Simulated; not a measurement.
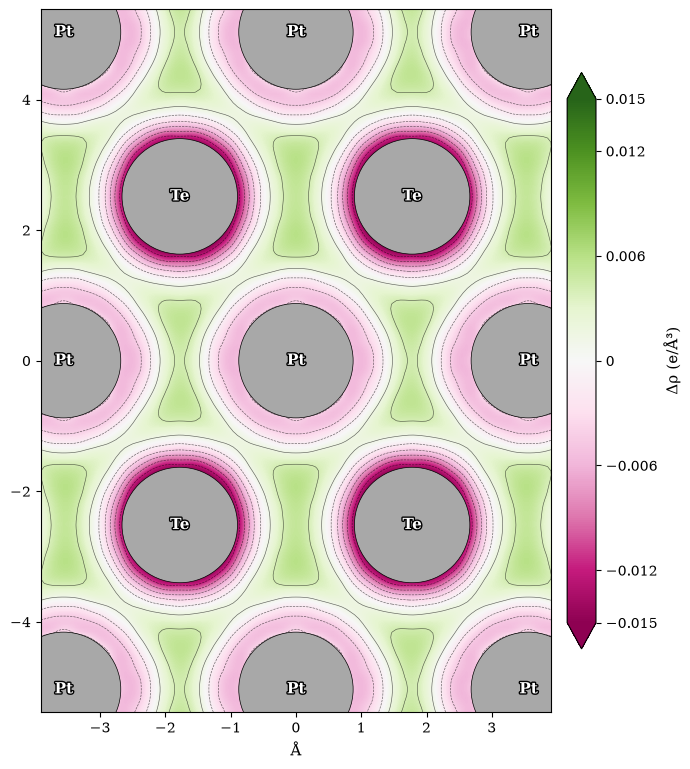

TePt. Difference of the valence pseudo-densities of two functionals at the same geometry, on the (11̄0) plane of the calculation cell: one of B3LYP and HSE03 less the other.

Space group Pm-3m; a generated structure, not necessarily the stable one; built by placing these elements on a known structure type.

Both computed with an electronic-structure code (plane waves, PAW), on the same k-point mesh. Grey discs cover the atomic cores.

```
Pt Te
1.0
     3.55919    0.00000    0.00000
     0.00000    3.55919    0.00000
     0.00000    0.00000    3.55919
Pt Te
1 1
Cartesian
  0.0000 0.0000 0.0000
  1.7796 1.7796 1.7796
```

Which was subtracted from which, and what does the map show?

It is HSE03 less B3LYP. Against B3LYP, HSE03 gives less density around Pt (−0.005 e/Å³ on average at 1.0 Å from the nucleus), less density around Te (−0.008 e/Å³ on average at 1.0 Å from the nucleus) and more density in the space between the atoms (+0.004 e/Å³ on average).

Wall time of the runs with 2 atoms in the input: B3LYP single point, 8.6 s; HSE03 band structure, 15 s. They ran on one NVIDIA H100 GPU, with 2 threads of AMD EPYC 7R13 (Zen 3). Each time covers all that its run computed. The hosts were shared with other jobs. The program was a development build.
